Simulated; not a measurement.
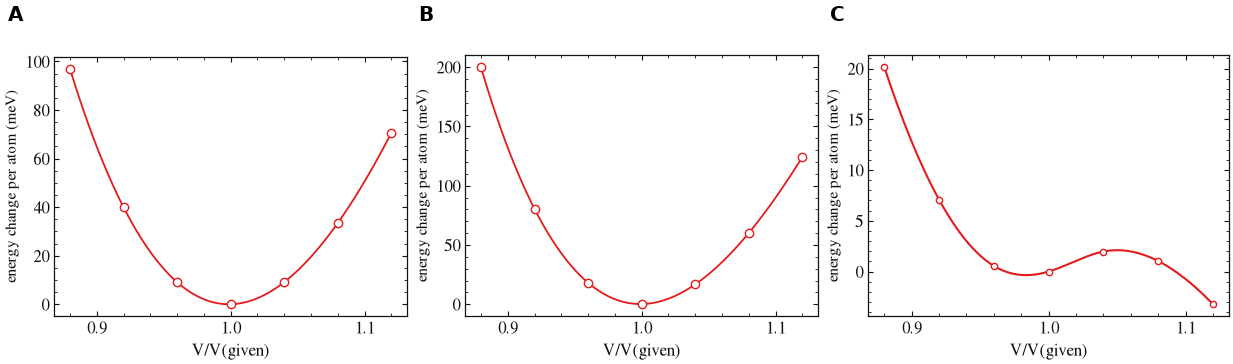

Each panel shows the energy change per atom against V/V(given) for one of these solids: Rh, P6/mmm (No. 191), 14.4 Å³/atom; Sc, Fd-3m (No. 227), 34.1 Å³/atom; Ti, Im-3m (No. 229), 17.3 Å³/atom.

How it was computed, with an electronic-structure code: plane-wave DFT, scalar-relativistic PAW made under PBE with cores redone for the functional, no dispersion; the given relaxed cell is scaled uniformly, energy at zero smearing counts from the unscaled cell, pressure at the given Fermi-Dirac smearing is positive in compression. Level: PBE, spin-polarised.

### Which panel belongs to which solid?

A is Ti (energy change per atom from 0.00 meV to 97.04 meV, V0 17.24 Å³/atom, B0 106 GPa); B is Rh (energy change per atom from 0 meV to 200 meV, V0 14.43 Å³/atom, B0 239 GPa); C is Sc (energy change per atom from −3.22 meV to 20.14 meV).

For Rh, limits of the calculation: search for a lower magnetic state is off.

For Sc, limits of the calculation: search for a lower magnetic state is off.

For Ti, limits of the calculation: search for a lower magnetic state is off.

Cost: 21 timed runs behind this (PBE equation of state) needed 5.5 to 49 s of wall time each (median 10 s), on 2 threads of AMD EPYC 7571 or Arm Neoverse V2. The hosts were shared, so the times are rough. The program was a development build.
